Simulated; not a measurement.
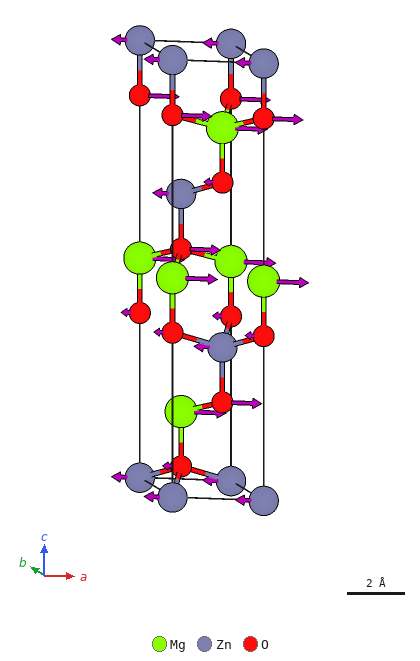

The lowest optical mode of solid MgZnO2 (a generated structure), space group R3m (No. 160), at the zone centre. The purple arrows give the relative displacements of the atoms. Style: ball-and-stick. Shown: the conventional cell (3 times the calculation's cell), slightly off an axis. Lengths and directions refer to the drawn axes.

All numbers below come from DFT PBE, scalar-relativistic, plane waves, PAW. (plane-wave cutoff 420 eV; k-point mesh 12 × 12 × 12; occupations fixed; no spin polarisation)

Frequencies are those without the non-analytic (LO–TO) term.

> Is this crystal at a minimum with respect to the drawn distortion?

Yes: this softest mode has a real frequency, and so have all others here. That speaks for this wave vector alone: the rest of the zone isn't judged here. This is the E mode (doubly degenerate; one member of the set is drawn) at 118 cm⁻¹, the lowest optical level, infrared- and Raman-active by symmetry. All motion is along a; it mainly bends the Mg–O, O–Zn bonds; the kinetic energy is shared as Mg 41 %, Zn 31 %, O 28 %. Its infrared intensity is 0.05 (D/Å)²/amu for the set.

Time and hardware: the PBE phonon run behind this took 19 min on one thread of Intel Xeon at 2.7 GHz, with a peak memory of 1.9 GiB. The command was `dft run input.yaml --threads 1 --pin off --max-ram 2560MiB --backend cpu --events-out ev --progress --plain --runs-dir out`. The host was shared with other jobs. The program was a development build.
